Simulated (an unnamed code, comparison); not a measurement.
System: Ba₄NbIr₃O₁₂, space group R-3m (No. 166).

Computed with the unnamed code: density functional and related methods for the ideal system with static nuclei, beside a published experiment.

```
                setting  value
measurement temperature   10 K
```

The measurement: Ir L3-edge EXAFS; polycrystalline, about 9% Nb/Ir antisite disorder.

Settings: PBE: 420 eV, k mesh 6×6×6, own relaxed cell; PBE+U: 420 eV, k mesh 4×4×4, own relaxed cell; r2SCAN: 500 eV, k mesh 6×6×6, own relaxed cell.

Levels marked +U use U_eff: Ir 2 eV.

Describe the result: the mean distance Ir(c)–O over its 6 nearest O by several levels of theory beside the measured value. The cases: PBE; PBE+U; r2SCAN.

The measured value is 2.034 ± 0.002 Å. Nearest: r2SCAN. From nearest to farthest: r2SCAN 2.039 (+0.2 %); PBE 2.051 (+0.8 %); PBE+U 2.057 (+1.1 %) (values in Å). All levels lie above the measurement.

| source | bond length (Å) |
| --- | --- |
| PBE | 2.051 |
| PBE+U | 2.057 |
| r2SCAN | 2.039 |
| measured | 2.034 |

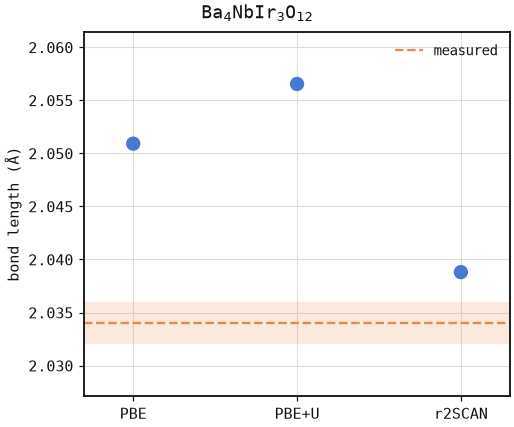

The band shows the stated uncertainty of the measurement.

Caveats: about the measurement: average over the six-oxygen shell and Ir sites from an EXAFS fit; XRD value 2.038 Å; about the measurement and the calculation: EXAFS averages over all Ir sites, the computed mean covers the outer Ir, two thirds of them; the central Ir–O is nearly equal.

Notes kept with the whole set of runs made for this paper; some concern runs or levels that aren't shown here:
- Formation energies are given only at levels for which runs of the elements are at hand.
- The PBE+U ground-state run lost its starting moments.
- the start cell is a prototype of the structure type filled with these elements, not a measured one.

Wall-clock times with 20 atoms in the input, where recorded: r2SCAN cell relaxation, 15 s on 8 threads of AMD EPYC 9R45 (Zen 5); PBE+U fixed-volume relaxation, 22 s on 8 threads of AMD EPYC 9R45 (Zen 5); PBE cell relaxation, 72 s on 4 threads of Arm Neoverse N1. Launch command of the longest: `dft run input.yaml --threads 4 --pin off --max-ram 10240MiB --backend cpu --events-out ev --progress --plain --runs-dir out`. This isn't a like-for-like benchmark. The hosts were shared, and the unnamed code was a development build.
